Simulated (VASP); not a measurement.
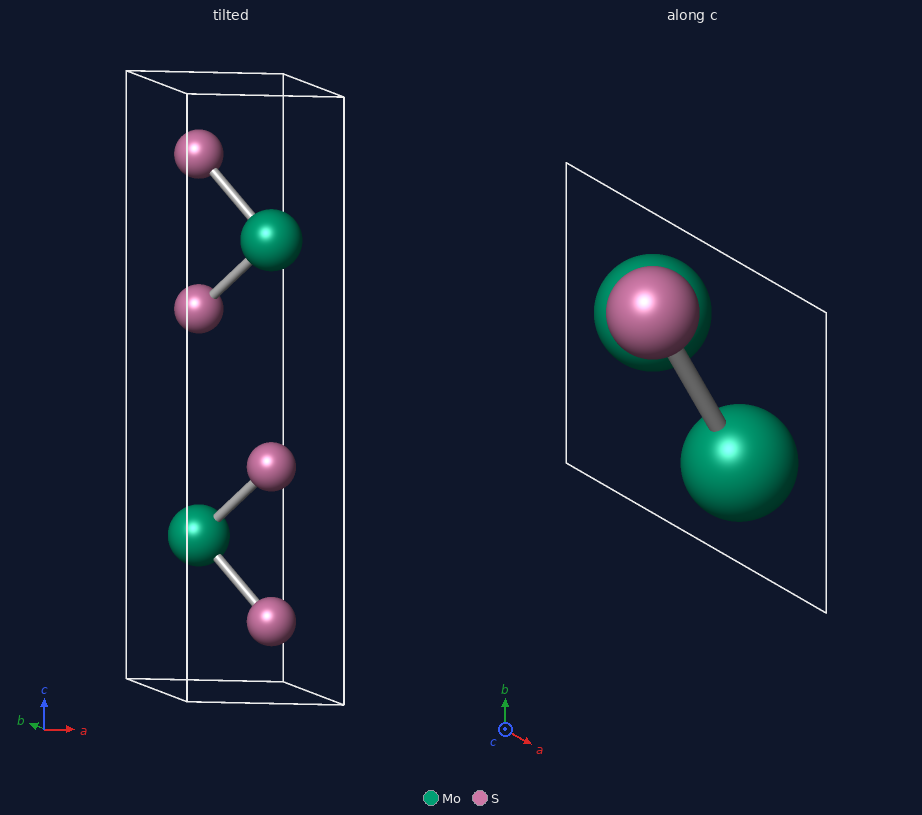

MoS₂, 2H molybdenite (MoS₂) type, space group P6₃/mmc (No. 194), a = 3.161 Å, b = 3.161 Å, c = 12.295 Å, α = 90.00°, β = 90.00°, γ = 120.00°. Structure drawing (ball-and-stick), viewed slightly off an axis and along the c axis. The conventional unit cell is drawn as a box. This one geometry was run with six functionals. The cell is a cell made by a generator, which needn't be a real form of the compound. The cell was built by a generator and isn't the measured one.

Alike in all runs: VASP 6.6.1; cutoff 520 eV; k mesh 8 × 8 × 2 on the run's cell of 6 atoms; occupations fermi-dirac, width 0.05 eV; no spin polarisation; no spin-orbit coupling. LDA runs use LDA potentials, the others PBE ones.

| level | pressure (GPa) | gap (eV) |
| --- | --- | --- |
| SCAN | ? | ? |
| LDA | -4.8 | 0.91 |
| optB86b-vdW | 1.0 | 0.96 |
| PBE+D4 | -1.0 | 0.99 |
| PBEsol | -2.2 | 0.95 |
| vdW-DF2 | 13.4 | 0.97 |

Fill in the row of SCAN.

Pressure 0.5 GPa; gap 1.10 eV. That is between PBE+D4 and optB86b-vdW in pressure.

Gaps are the least found among the computed k-points; where the band edges lie elsewhere, the true gap is smaller, at times by an eV.

Caveat: rows whose functional differs from that of their potentials carry a shift in pressure and volume, which can reorder them; GGAs such as PBE, without a dispersion term, bind van der Waals layers too weakly, while LDA tends to overbind them; semilocal functionals give gaps below the measured ones.

Wall-clock times with 6 atoms in the input: PBE+D4 single point, 79 s; PBEsol single point, 84 s; LDA single point, 84 s; vdW-DF2 single point, 3 min; optB86b-vdW single point, 3.6 min; SCAN single point, 6.2 min. They ran on one MPI rank of Intel Xeon Platinum 8375C (Ice Lake). Launch command: `mpirun -np 1 vasp_std > vasp.out`. Each time covers all that its run computed. The hosts were shared with other jobs, which can slow a run.
